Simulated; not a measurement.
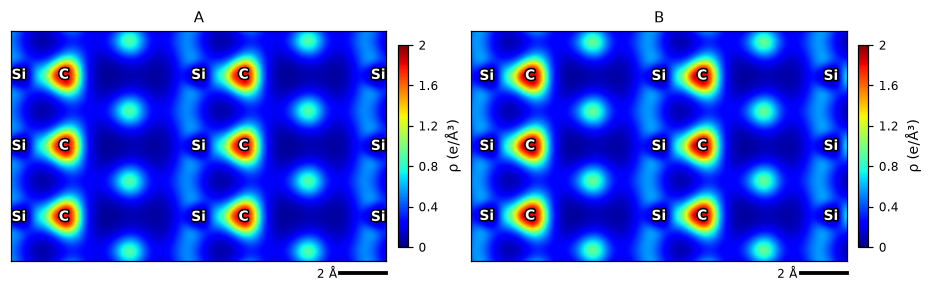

SiC. The valence electron density of two cells that differ in size and shape, on the (11̄0) plane of each (indices in the axes of the calculation cell), at one length scale and on one colour scale; one has 9.9 and the other 10.7 Å³ an atom.

These are results of an electronic-structure code, DFT, PBE, plane-wave PAW, default files, scalar-relativistic, not measurements.

Core electrons are frozen (PAW), and the valence fields are smoothed inside the atomic spheres.

> Which panel shows the smaller cell, and what does the compression change?

Panel B is the smaller cell, by 7 % in volume. From the larger cell to the smaller, one Si–C contact goes from 1.94 to 1.87 Å, and the density at its midpoint from 0.81 to 0.91 e/Å³; the pressure goes from −2.9 to 13 GPa; the Kohn–Sham gap goes from 1.9 eV to 2.0 eV.

Run times: of two timed runs behind this (inputs of 12 atoms), the shorter needed 22 s of wall time and the longer 44 s, on 4 threads of Intel Xeon Platinum 8375C (Ice Lake). The hosts were shared, so the times are rough. The program was a development build.
